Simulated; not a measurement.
Consider ScCl.

Input file:

```
crystal:
  lattice:
    - [0.0, 2.6336554898, 2.6336554898]
    - [2.6336554898, 0.0, 2.6336554898]
    - [2.6336554898, 2.6336554898, 0.0]
  atoms:
    - { symbol: Sc, position: [0.0, 0.0, 0.0] }
    - { symbol: Cl, position: [0.5, 0.5, 0.5] }
basis:
  ecutwfc: 420
kpoints:
  mp_grid: { grid: [18, 18, 18] }
hamiltonian:
  xc: pbe
scf:
  occupations: { method: gaussian, width: 0.1 }
output:
  forces: true
  stress: true
  eigenvalues: true
  write_density: true
  write_potential: true
  elf: true
  volumetric_format: npy
relax:
  adjacent_minimum: "off"
  f_tol: 0.01
  max_steps: 80
  cell: { stress_tol: 0.05 }
```

Run with:

```sh
dft run input.yaml --threads 1 --pin off --max-ram 2560MiB --backend cpu --events-out ev --progress --plain --runs-dir out
```

Below, planes, directions and counts refer to the conventional cell (a = 5.27 Å, b = 5.27 Å, c = 5.27 Å, α = 90.00°, β = 90.00°, γ = 90.00°).

The fields are those of the relaxed geometry.

Space group Fm-3m; started from the rock salt_225 prototype, which need not be the ambient phase.

Theory: DFT PBE, scalar-relativistic, plane waves, PAW.

**Predict the valence pseudo-density and electron localisation function between the atoms.**

Sc–Cl (2.63 Å): ρ is about 0.23 e/Å³ halfway, with its minimum of 0.21 e/Å³ about 1.2 Å from Sc; the ELF peaks at about 0.85 in the valence shell of Cl, 0.8 Å from its nucleus, and is about 0.15 at the midpoint (no shared electron pair shows on this line).

**Does the calculation make it a metal, or give it a gap?**

It has no gap at the Fermi level at this level of theory.

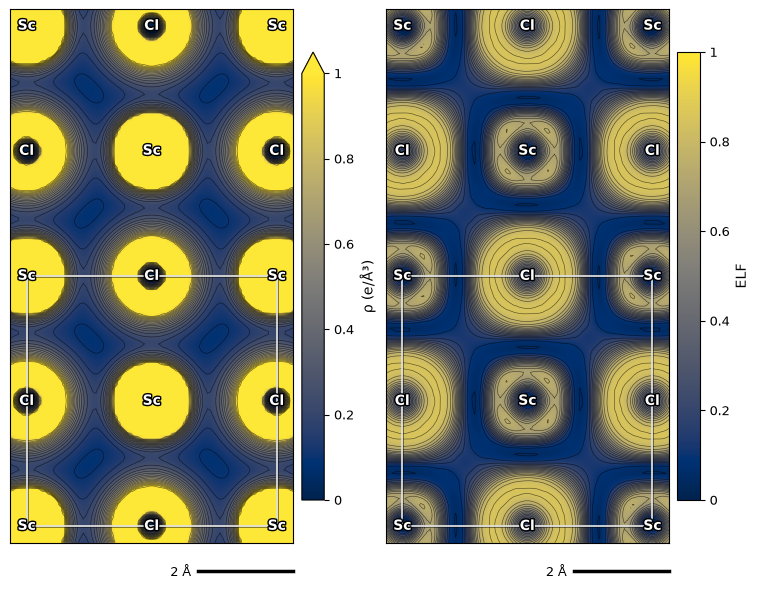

Computed valence pseudo-density and electron localisation function on the (010) plane of the conventional cell, in this order. 

In a PAW calculation such maps are meaningful between the atoms, not at the nuclei.

Time and hardware: the PBE cell relaxation behind this (2 atoms in its input) needed 22 s on one thread of Arm Neoverse V1, with a peak memory of 0.4 GiB. The host was shared, and the program was a development build.
